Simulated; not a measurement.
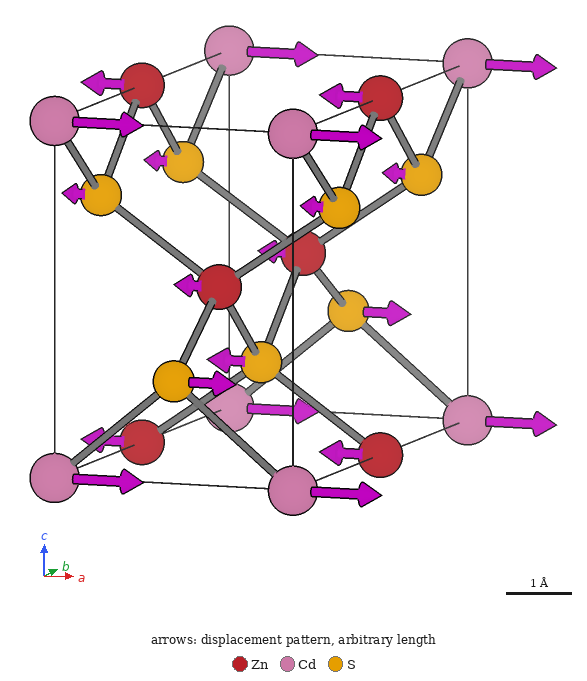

The lowest optical mode of solid Zn₃CdS₄ (a generated structure), space group Pmm2 (No. 25), at the zone centre. The purple arrows give the relative displacements of the atoms. A ball-and-stick model of the cell of the calculation, seen slightly off an axis.

Theory: DFT PBE, scalar-relativistic, plane waves, PAW.

Input
```yaml
crystal:
  lattice:
    - [3.9175952773, 0.0, 0.0]
    - [0.0, 7.8765781974, 0.0]
    - [0.0, 0.0, 5.5733043225]
  atoms:
    - { symbol: Zn, position: [0.5, 0.2594454716, 0.4995121626] }
    - { symbol: Zn, position: [0.0, 0.5, 0.9990690712] }
    - { symbol: Zn, position: [0.5, 0.7405545284, 0.4995121626] }
    - { symbol: Cd, position: [0.0, 0.0, 0.9979869327] }
    - { symbol: S, position: [0.5, 0.0, 0.2864152108] }
    - { symbol: S, position: [0.0, 0.2650641289, 0.7380443494] }
    - { symbol: S, position: [0.5, 0.5, 0.2414157612] }
    - { symbol: S, position: [0.0, 0.7349358711, 0.7380443494] }
basis:
  ecutwfc: 420
kpoints:
  mp_grid: { grid: [8, 4, 6] }
hamiltonian:
  xc: pbe
scf:
  occupations: { method: fixed }
output:
  eigenvalues: true
phonons:
  method: dfpt
  dielectric: true
  rigid_motions: translations
  eigenvectors: true
  qmesh: [2, 1, 1]
  temperatures: { t_max: 1000, t_step: 100 }
  qpath:
    path:
      - [[0.0, 0.0, 0.0], [0.5, 0.0, 0.0], [0.5, 0.5, 0.0], [0.0, 0.5, 0.0], [0.0, 0.0, 0.0], [0.0, 0.0, 0.5], [0.5, 0.0, 0.5], [0.5, 0.5, 0.5], [0.0, 0.5, 0.5], [0.0, 0.0, 0.5]]
      - [[0.5, 0.0, 0.0], [0.5, 0.0, 0.5]]
      - [[0.0, 0.5, 0.0], [0.0, 0.5, 0.5]]
      - [[0.5, 0.5, 0.0], [0.5, 0.5, 0.5]]
    npoints: 8
```

Command:
```bash
dft run input.yaml --threads 4 --pin off --max-ram 8192MiB --backend cpu --events-out ev --progress --plain --runs-dir out
```

Frequencies are those without the non-analytic (LO–TO) term.

**Is this crystal at a minimum with respect to the drawn distortion?**

Yes: this softest mode has a real frequency, and so have all others here. That speaks for this wave vector alone: the rest of the zone isn't judged here. This is the B₁ mode at 58 cm⁻¹, the lowest optical level, infrared- and Raman-active by symmetry. The Cd and S (1c) sublattices move against the Zn (1b) and S (1d) and Zn (2h) and S (2g) sublattices, along a; it mainly bends the S–Zn, Cd–S bonds; the kinetic energy is shared as Cd 59 %, Zn 25 %, S 16 %. Its infrared intensity is 0.015 (D/Å)²/amu.

The PBE phonon run behind this took 7.8 min on 4 threads of Intel Xeon 6975P-C (Granite Rapids), with a peak memory of 3.8 GiB. The host was shared with other jobs. The program was a development build.
